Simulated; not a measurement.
# Geometry relaxation of B9H2SN9 (part 1 of 4)

B9H2SN9 (slab, 21 atoms in the cell), computed with DFT LDA, scalar-relativistic, plane waves, PAW, no spin polarisation.

It belongs to a series of runs on one base structure; here: end point B relaxed.

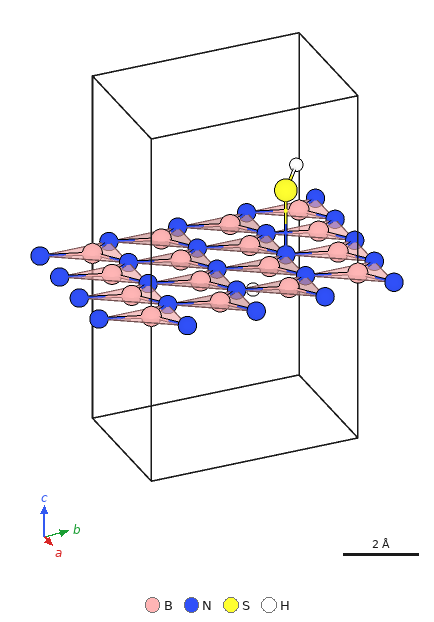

Fig. 1: The structure as given in the input (polyhedral view of the cell of the calculation, with the vacuum cut short, seen slightly off an axis; polyhedra are completed across the faces of the cell).

**The input**
```yaml
crystal:
  lattice:
    - [7.53, 0.0, 0.0]
    - [-3.765, 6.521171, 0.0]
    - [0.0, 0.0, 12.0]
  atoms:
    - { symbol: B, position: [0.0, 0.0, 0.08333333] }
    - { symbol: "N", position: [0.22222222, 0.11111112, 0.08333333] }
    - { symbol: B, position: [1.0e-08, 0.33333335, 0.08333333] }
    - { symbol: "N", position: [0.22222223, 0.44444446, 0.08333333] }
    - { symbol: B, position: [1.0e-08, 0.6666667, 0.08333333] }
    - { symbol: "N", position: [0.22222224, 0.77777781, 0.08333333] }
    - { symbol: B, position: [0.33333333, 0.0, 0.08333333] }
    - { symbol: "N", position: [0.55555556, 0.11111112, 0.08333333] }
    - { symbol: B, position: [0.33333334, 0.33333335, 0.08333333] }
    - { symbol: "N", position: [0.55555557, 0.44444446, 0.08333333] }
    - { symbol: B, position: [0.33333335, 0.6666667, 0.08333333] }
    - { symbol: "N", position: [0.55555557, 0.77777781, 0.08333333] }
    - { symbol: B, position: [0.66666667, 0.0, 0.08333333] }
    - { symbol: "N", position: [0.88888889, 0.11111112, 0.08333333] }
    - { symbol: B, position: [0.66666667, 0.33333335, 0.08333333] }
    - { symbol: "N", position: [0.8888889, 0.44444446, 0.08333333] }
    - { symbol: B, position: [0.66666668, 0.6666667, 0.08333333] }
    - { symbol: "N", position: [0.88888891, 0.77777781, 0.08333333] }
    - { symbol: S, position: [0.55555557, 0.77777781, 0.2325] }
    - { symbol: H, position: [0.77777779, 0.55555558, 0.0575] }
    - { symbol: H, position: [0.43768613, 0.86188042, 0.26583333] }
basis:
  ecutwfc: 420.0
kpoints:
  mp_grid: { grid: [2, 2, 1] }
hamiltonian:
  xc: lda
scf:
  occupations: { method: gaussian, width: 0.05 }
  lower_state_search: "off"
relax:
  f_tol: 0.03
  max_steps: 60
  adjacent_minimum: "off"
output:
  write_density: true
  write_potential: true
  elf: true
  volumetric_format: npy
```

Run as:
```bash
dft run input.yaml --threads 1 --pin off --max-ram 3072MiB --backend cpu --events-out ev --progress --plain --runs-dir out
```

**Output**
```
Engine: dft, aarch64-unknown-linux-gnu
Pseudopotentials: kind: paw
Pseudopotential: B, paw, valence charge 3, recommended cutoff 420 eV (normal), B.paw
Pseudopotential: N, paw, valence charge 5, recommended cutoff 420 eV (normal), N.paw
Pseudopotential: S, paw, valence charge 6, recommended cutoff 420 eV (normal), S.paw
Pseudopotential: H, paw, valence charge 1, recommended cutoff 420 eV (normal), H.paw
Functional definition: SPW92
  exchange = slater_x
  correlation = pw_c
Crystal: 21 atoms, lattice volume = 589.253 Å³
Basis set: ecut = 420 eV, 11561 PW (Γ)
Bands: 61, of which v1, the nominal top of the filled ones, is band 40 counted from 1 (39 counted from 0)
Symmetry: 1 space group operations
Space group: P1 (ITA 1), of the structure as read, at distance tolerance 8.4e-5 Å
k-points: 4
Non-local potential: B, projectors of the file, l = 0: 2, l = 1: 2, l = 2: 1
Non-local potential: N, projectors of the file, l = 0: 2, l = 1: 2, l = 2: 1
Non-local potential: S, projectors of the file, l = 0: 2, l = 1: 2, l = 2: 2
Non-local potential: H, projectors of the file, l = 0: 2, l = 1: 1
PAW form: soft (Blöchl's): semilocal exchange-correlation on the pseudo side does not see the compensation charge
PAW frozen core: B, regenerated for the run's functional, and the local potential with it (the file was generated under x = pbe(κ = 0.804, μ = 0.2195149727645171), c = pbe(β = 0.06672455060314922))
PAW frozen core: N, regenerated for the run's functional, and the local potential with it (the file was generated under x = pbe(κ = 0.804, μ = 0.2195149727645171), c = pbe(β = 0.06672455060314922))
PAW frozen core: S, regenerated for the run's functional, and the local potential with it (the file was generated under x = pbe(κ = 0.804, μ = 0.2195149727645171), c = pbe(β = 0.06672455060314922))
PAW one-centre angular grid: B, 110 points (default); XC on 64 Gauss nodes
PAW one-centre angular grid: N, 110 points (default); XC on 64 Gauss nodes
PAW one-centre angular grid: S, 110 points (default); XC on 64 Gauss nodes
PAW one-centre angular grid: H, 110 points (default); XC on 64 Gauss nodes
Initial density: superposition of atomic densities (neutral atoms: chi_scale 0, normalization atom), corrected by the library's trained network
Initial wavefunctions: pseudopotential atomic-orbital guess
Functional: x = slater, c = lda
SCF iter   1: F=—  HF=-5627.814213 eV  |F-HF|=—  |Δ(HF+E_count)|=         —  Δρ=1.98e-2  dr2=5.60e0  ethr=1.77e-3  ⟨swp⟩=11.2  Hψ=1563  notcnv=0  defer=36
preconditioner: auto → Resta (q_TF=auto, 1.956 Å⁻¹)  ε∞=2.0  [insulator: Δε(μ)=0.307 eV  Ē_g=13.970 eV  σ=0.050 eV  W_gap=1.00  n_scr=72 (ndim 8)  ℏωp=13.7 eV  f_vac=0.638  D(μ)=0.00/eV (n_scr^D=0)  ε∞_Penn≈2.0  vacuum switching on, ρ_ref=1.4e-2 e/Å³]
SCF iter   2: F=—  HF=-5628.131719 eV  |F-HF|=—  |Δ(HF+E_count)|=   3.18e-1  Δρ=2.08e-2  dr2=7.28e0  ethr=1.77e-3  ⟨swp⟩=3.2  Hψ=503  notcnv=0  defer=50
SCF iter   3: F=—  HF=-5626.956295 eV  |F-HF|=—  |Δ(HF+E_count)|=    1.18e0  Δρ=1.02e-2  dr2=7.80e-1  ethr=1.77e-3  ⟨swp⟩=3.0  Hψ=467  notcnv=0  defer=54
SCF iter   4: F=—  HF=-5626.870923 eV  |F-HF|=—  |Δ(HF+E_count)|=   8.54e-2  Δρ=8.41e-3  dr2=9.26e-1  ethr=9.74e-4  ⟨swp⟩=2.2  Hψ=439  notcnv=0  defer=54
SCF iter   5: F=—  HF=-5626.836129 eV  |F-HF|=—  |Δ(HF+E_count)|=   3.48e-2  Δρ=5.20e-3  dr2=4.24e-1  ethr=9.74e-4  ⟨swp⟩=2.0  Hψ=225  notcnv=0  defer=54
SCF iter   6: F=—  HF=-5626.804932 eV  |F-HF|=—  |Δ(HF+E_count)|=   3.12e-2  Δρ=9.69e-4  dr2=7.41e-3  ethr=5.30e-4  ⟨swp⟩=1.0  Hψ=284  notcnv=0  defer=54
SCF iter   7: F=—  HF=-5626.803924 eV  |F-HF|=—  |Δ(HF+E_count)|=   1.01e-3  Δρ=3.13e-4  dr2=5.48e-4  ethr=9.26e-6  ⟨swp⟩=2.2  Hψ=310  notcnv=0  defer=54
SCF iter   8: F=—  HF=-5626.803974 eV  |F-HF|=—  |Δ(HF+E_count)|=   4.97e-5  Δρ=2.04e-4  dr2=2.43e-4  ethr=6.85e-7  ⟨swp⟩=2.0  Hψ=350  notcnv=0  defer=54
SCF iter   9: F=—  HF=-5626.803966 eV  |F-HF|=—  |Δ(HF+E_count)|=   7.76e-6  Δρ=1.04e-4  dr2=9.37e-5  ethr=3.03e-7  ⟨swp⟩=2.5  Hψ=312  notcnv=0  defer=54
SCF iter  10: F=—  HF=-5626.803959 eV  |F-HF|=—  |Δ(HF+E_count)|=   7.73e-6  Δρ=7.67e-5  dr2=6.14e-5  ethr=1.17e-7  ⟨swp⟩=2.0  Hψ=194  notcnv=0  defer=54
SCF iter  11: F=-5626.803953 eV  HF=-5626.803955 eV  |F-HF|=2.14e-6  |Δ(HF+E_count)|=   3.72e-6  Δρ=1.71e-5  dr2=2.67e-6  ethr=2.81e-8  ⟨swp⟩=10.0  Hψ=1862  notcnv=0
SCF 1 converged in 11 iterations: F = -5626.803953 eV  dr2 = 2.67e-6
  greatest PAW one-centre occupation: 0.869 electrons in one spin orbital (limit 2), on the S atom at site 18 (counted from 0), in its partial waves of l = 0
relax step   1: F+E_penalty+E_count = -5626.80395276 eV  Δ(F+E_penalty+E_count) = +0.000e0 eV  max|allowed force component| = 5.710e0 eV/Å  Δτ_max = 0.0000 Å  (11 SCF iters, dr2 threshold 2.25e-5 eV, accepted)
Initial density: handed on by an earlier stage of this run
Initial wavefunctions: those handed on with the density
iter 1 solved again at ethr=1.97e-3 eV; its pass at ethr=3.10e-3 eV (dr2=1.58e0 eV) is discarded
SCF iter   1: F=—  HF=-5628.769703 eV  |F-HF|=—  |Δ(HF+E_count)|=         —  Δρ=1.20e-2  dr2=1.58e0  ethr=1.97e-3  ⟨swp⟩=1.0  Hψ=1000  notcnv=0  defer=34
preconditioner: auto → Resta (q_TF=auto, 1.956 Å⁻¹)  ε∞=1.9  [insulator: Δε(μ)=0.811 eV  Ē_g=14.170 eV  σ=0.050 eV  W_gap=1.00  n_scr=72 (ndim 8)  ℏωp=13.7 eV  f_vac=0.631  D(μ)=0.00/eV (n_scr^D=0)  ε∞_Penn≈1.9  vacuum switching on, ρ_ref=1.5e-2 e/Å³]
SCF iter   2: F=—  HF=-5628.916793 eV  |F-HF|=—  |Δ(HF+E_count)|=   1.47e-1  Δρ=1.75e-2  dr2=5.06e0  ethr=1.97e-3  ⟨swp⟩=3.0  Hψ=353  notcnv=0  defer=34  recentre
preconditioner: auto → LDOS  [insulator: Δε(μ)=0.097 eV  Ē_g=14.203 eV  σ=0.050 eV  W_gap=0.83  n_scr=72 (ndim 8)  ℏωp=13.7 eV  f_vac=0.630  D(μ)=5.22/eV (n_scr^D=22)  ε∞_Penn≈1.9  β→1.0]
SCF iter   3: F=—  HF=-5628.558834 eV  |F-HF|=—  |Δ(HF+E_count)|=   3.58e-1  Δρ=6.29e-3  dr2=4.76e-1  ethr=1.97e-3  ⟨swp⟩=2.5  Hψ=408  notcnv=0  defer=48
SCF iter   4: F=—  HF=-5628.479796 eV  |F-HF|=—  |Δ(HF+E_count)|=   7.90e-2  Δρ=1.29e-3  dr2=1.90e-2  ethr=5.95e-4  ⟨swp⟩=2.0  Hψ=309  notcnv=0  defer=56
SCF iter   5: F=—  HF=-5628.476838 eV  |F-HF|=—  |Δ(HF+E_count)|=   2.96e-3  Δρ=5.40e-4  dr2=1.59e-3  ethr=2.38e-5  ⟨swp⟩=2.0  Hψ=312  notcnv=0  defer=56
SCF iter   6: F=—  HF=-5628.476621 eV  |F-HF|=—  |Δ(HF+E_count)|=   2.17e-4  Δρ=2.29e-4  dr2=3.11e-4  ethr=1.99e-6  ⟨swp⟩=2.0  Hψ=331  notcnv=0  defer=56
SCF iter   7: F=—  HF=-5628.476591 eV  |F-HF|=—  |Δ(HF+E_count)|=   3.04e-5  Δρ=1.14e-4  dr2=1.19e-4  ethr=3.89e-7  ⟨swp⟩=2.0  Hψ=301  notcnv=0  defer=56
SCF iter   8: F=-5628.476566 eV  HF=-5628.476581 eV  |F-HF|=1.54e-5  |Δ(HF+E_count)|=   9.57e-6  Δρ=5.60e-5  dr2=2.42e-5  ethr=1.25e-7  ⟨swp⟩=9.8  Hψ=1890  notcnv=0
SCF 2 converged in 8 iterations: F = -5628.476566 eV  dr2 = 2.42e-5
[...]
relax step   2: F+E_penalty+E_count = -5628.47656568 eV  Δ(F+E_penalty+E_count) = -1.673e0 eV  max|allowed force component| = 6.232e0 eV/Å  Δτ_max = 0.1948 Å  (8 SCF iters, dr2 threshold 1.00e-4 eV, accepted)
preconditioner: auto → Resta (q_TF=auto, 1.956 Å⁻¹)  ε∞=1.9  [insulator: Δε(μ)=1.274 eV  Ē_g=14.121 eV  σ=0.050 eV  W_gap=1.00  n_scr=72 (ndim 8)  ℏωp=13.7 eV  f_vac=0.625  D(μ)=0.00/eV (n_scr^D=0)  ε∞_Penn≈1.9  vacuum switching on, ρ_ref=1.4e-2 e/Å³]
  greatest PAW one-centre occupation: 0.862 electrons in one spin orbital (limit 2), on the S atom at site 18 (counted from 0), in its partial waves of l = 0
relax step   3: F+E_penalty+E_count = -5630.50039667 eV  Δ(F+E_penalty+E_count) = -2.024e0 eV  max|allowed force component| = 4.767e0 eV/Å  Δτ_max = 0.1975 Å  (6 SCF iters, dr2 threshold 1.00e-4 eV, accepted)
preconditioner: auto → Resta (q_TF=auto, 1.956 Å⁻¹)  ε∞=2.0  [insulator: Δε(μ)=1.351 eV  Ē_g=14.026 eV  σ=0.050 eV  W_gap=1.00  n_scr=72 (ndim 8)  ℏωp=13.7 eV  f_vac=0.621  D(μ)=0.00/eV (n_scr^D=0)  ε∞_Penn≈2.0  vacuum switching on, ρ_ref=1.4e-2 e/Å³]
  greatest PAW one-centre occupation: 0.853 electrons in one spin orbital (limit 2), on the S atom at site 18 (counted from 0), in its partial waves of l = 0
relax step   4: F+E_penalty+E_count = -5631.54376340 eV  Δ(F+E_penalty+E_count) = -1.043e0 eV  max|allowed force component| = 2.526e0 eV/Å  Δτ_max = 0.1952 Å  (6 SCF iters, dr2 threshold 1.00e-4 eV, accepted)
preconditioner: auto → Resta (q_TF=auto, 1.956 Å⁻¹)  ε∞=2.0  [insulator: Δε(μ)=1.284 eV  Ē_g=14.029 eV  σ=0.050 eV  W_gap=1.00  n_scr=72 (ndim 8)  ℏωp=13.7 eV  f_vac=0.621  D(μ)=0.00/eV (n_scr^D=0)  ε∞_Penn≈2.0  vacuum switching on, ρ_ref=1.4e-2 e/Å³]
  greatest PAW one-centre occupation: 0.852 electrons in one spin orbital (limit 2), on the S atom at site 18 (counted from 0), in its partial waves of l = 0
relax step   5: F+E_penalty+E_count = -5631.99760661 eV  Δ(F+E_penalty+E_count) = -4.538e-1 eV  max|allowed force component| = 1.900e0 eV/Å  Δτ_max = 0.2000 Å  (5 SCF iters, dr2 threshold 1.00e-4 eV, accepted)
preconditioner: auto → Resta (q_TF=auto, 1.956 Å⁻¹)  ε∞=2.0  [insulator: Δε(μ)=1.182 eV  Ē_g=14.029 eV  σ=0.050 eV  W_gap=1.00  n_scr=72 (ndim 8)  ℏωp=13.7 eV  f_vac=0.620  D(μ)=0.00/eV (n_scr^D=0)  ε∞_Penn≈2.0  vacuum switching on, ρ_ref=1.4e-2 e/Å³]
  greatest PAW one-centre occupation: 0.850 electrons in one spin orbital (limit 2), on the S atom at site 18 (counted from 0), in its partial waves of l = 0
relax step   6: F+E_penalty+E_count = -5632.33132828 eV  Δ(F+E_penalty+E_count) = -3.337e-1 eV  max|allowed force component| = 8.087e-1 eV/Å  Δτ_max = 0.1962 Å  (5 SCF iters, dr2 threshold 1.00e-4 eV, accepted)
preconditioner: auto → Resta (q_TF=auto, 1.956 Å⁻¹)  ε∞=2.0  [insulator: Δε(μ)=1.103 eV  Ē_g=14.023 eV  σ=0.050 eV  W_gap=1.00  n_scr=72 (ndim 8)  ℏωp=13.7 eV  f_vac=0.620  D(μ)=0.00/eV (n_scr^D=0)  ε∞_Penn≈2.0  vacuum switching on, ρ_ref=1.4e-2 e/Å³]
  greatest PAW one-centre occupation: 0.849 electrons in one spin orbital (limit 2), on the S atom at site 18 (counted from 0), in its partial waves of l = 0
relax step   7: F+E_penalty+E_count = -5632.51219139 eV  Δ(F+E_penalty+E_count) = -1.809e-1 eV  max|allowed force component| = 8.542e-1 eV/Å  Δτ_max = 0.2000 Å  (5 SCF iters, dr2 threshold 1.00e-4 eV, accepted)
preconditioner: auto → Resta (q_TF=auto, 1.956 Å⁻¹)  ε∞=2.0  [insulator: Δε(μ)=1.169 eV  Ē_g=14.012 eV  σ=0.050 eV  W_gap=1.00  n_scr=72 (ndim 8)  ℏωp=13.7 eV  f_vac=0.620  D(μ)=0.00/eV (n_scr^D=0)  ε∞_Penn≈2.0  vacuum switching on, ρ_ref=1.4e-2 e/Å³]
  greatest PAW one-centre occupation: 0.847 electrons in one spin orbital (limit 2), on the S atom at site 18 (counted from 0), in its partial waves of l = 0
relax step   8: F+E_penalty+E_count = -5632.77736947 eV  Δ(F+E_penalty+E_count) = -2.652e-1 eV  max|allowed force component| = 8.195e-1 eV/Å  Δτ_max = 0.1953 Å  (5 SCF iters, dr2 threshold 1.00e-4 eV, accepted)
preconditioner: auto → Resta (q_TF=auto, 1.956 Å⁻¹)  ε∞=2.0  [insulator: Δε(μ)=1.454 eV  Ē_g=13.994 eV  σ=0.050 eV  W_gap=1.00  n_scr=72 (ndim 8)  ℏωp=13.7 eV  f_vac=0.620  D(μ)=0.00/eV (n_scr^D=0)  ε∞_Penn≈2.0  vacuum switching on, ρ_ref=1.4e-2 e/Å³]
  greatest PAW one-centre occupation: 0.846 electrons in one spin orbital (limit 2), on the S atom at site 18 (counted from 0), in its partial waves of l = 0
relax step   9: F+E_penalty+E_count = -5633.10085442 eV  Δ(F+E_penalty+E_count) = -3.235e-1 eV  max|allowed force component| = 1.329e0 eV/Å  Δτ_max = 0.1977 Å  (5 SCF iters, dr2 threshold 1.00e-4 eV, accepted)
preconditioner: auto → Resta (q_TF=auto, 1.956 Å⁻¹)  ε∞=2.0  [insulator: Δε(μ)=2.052 eV  Ē_g=14.013 eV  σ=0.050 eV  W_gap=1.00  n_scr=72 (ndim 8)  ℏωp=13.7 eV  f_vac=0.621  D(μ)=0.00/eV (n_scr^D=0)  ε∞_Penn≈2.0  vacuum switching on, ρ_ref=1.4e-2 e/Å³]
  greatest PAW one-centre occupation: 0.845 electrons in one spin orbital (limit 2), on the S atom at site 18 (counted from 0), in its partial waves of l = 0
relax step  10: F+E_penalty+E_count = -5633.61929396 eV  Δ(F+E_penalty+E_count) = -5.184e-1 eV  max|allowed force component| = 2.040e0 eV/Å  Δτ_max = 0.1957 Å  (5 SCF iters, dr2 threshold 1.00e-4 eV, accepted)
preconditioner: auto → Resta (q_TF=auto, 1.956 Å⁻¹)  ε∞=1.9  [insulator: Δε(μ)=2.711 eV  Ē_g=14.076 eV  σ=0.050 eV  W_gap=1.00  n_scr=72 (ndim 8)  ℏωp=13.7 eV  f_vac=0.621  D(μ)=0.00/eV (n_scr^D=0)  ε∞_Penn≈1.9  vacuum switching on, ρ_ref=1.4e-2 e/Å³]
relax step  11: F+E_penalty+E_count = -5634.25779443 eV  Δ(F+E_penalty+E_count) = -6.385e-1 eV  max|allowed force component| = 1.523e0 eV/Å  Δτ_max = 0.1977 Å  (5 SCF iters, dr2 threshold 1.00e-4 eV, accepted)
preconditioner: auto → Resta (q_TF=auto, 1.956 Å⁻¹)  ε∞=1.9  [insulator: Δε(μ)=2.841 eV  Ē_g=14.083 eV  σ=0.050 eV  W_gap=1.00  n_scr=72 (ndim 8)  ℏωp=13.7 eV  f_vac=0.620  D(μ)=0.00/eV (n_scr^D=0)  ε∞_Penn≈1.9  vacuum switching on, ρ_ref=1.4e-2 e/Å³]
relax step  12: F+E_penalty+E_count = -5634.73470840 eV  Δ(F+E_penalty+E_count) = -4.769e-1 eV  max|allowed force component| = 1.700e0 eV/Å  Δτ_max = 0.1924 Å  (5 SCF iters, dr2 threshold 1.00e-4 eV, accepted)
preconditioner: auto → Resta (q_TF=auto, 1.956 Å⁻¹)  ε∞=1.9  [insulator: Δε(μ)=2.831 eV  Ē_g=14.055 eV  σ=0.050 eV  W_gap=1.00  n_scr=72 (ndim 8)  ℏωp=13.7 eV  f_vac=0.620  D(μ)=0.00/eV (n_scr^D=0)  ε∞_Penn≈1.9  vacuum switching on, ρ_ref=1.4e-2 e/Å³]
relax step  13: F+E_penalty+E_count = -5635.05739890 eV  Δ(F+E_penalty+E_count) = -3.227e-1 eV  max|allowed force component| = 1.538e0 eV/Å  Δτ_max = 0.2000 Å  (5 SCF iters, dr2 threshold 1.00e-4 eV, accepted)
preconditioner: auto → Resta (q_TF=auto, 1.956 Å⁻¹)  ε∞=2.0  [insulator: Δε(μ)=2.823 eV  Ē_g=14.024 eV  σ=0.050 eV  W_gap=1.00  n_scr=72 (ndim 8)  ℏωp=13.7 eV  f_vac=0.620  D(μ)=0.00/eV (n_scr^D=0)  ε∞_Penn≈2.0  vacuum switching on, ρ_ref=1.4e-2 e/Å³]
  greatest PAW one-centre occupation: 0.848 electrons in one spin orbital (limit 2), on the S atom at site 18 (counted from 0), in its partial waves of l = 0
relax step  14: F+E_penalty+E_count = -5635.30454062 eV  Δ(F+E_penalty+E_count) = -2.471e-1 eV  max|allowed force component| = 8.096e-1 eV/Å  Δτ_max = 0.2000 Å  (5 SCF iters, dr2 threshold 1.00e-4 eV, accepted)
preconditioner: auto → Resta (q_TF=auto, 1.956 Å⁻¹)  ε∞=2.0  [insulator: Δε(μ)=2.744 eV  Ē_g=13.986 eV  σ=0.050 eV  W_gap=1.00  n_scr=72 (ndim 8)  ℏωp=13.7 eV  f_vac=0.620  D(μ)=0.00/eV (n_scr^D=0)  ε∞_Penn≈2.0  vacuum switching on, ρ_ref=1.4e-2 e/Å³]
```

Timing: the LDA relaxation behind this (21 atoms in its input) took 2.1 min of wall time on one thread of Arm Neoverse V2, with a peak memory of 0.64 GiB. The host was shared, so the time is rough. The program was a development build.
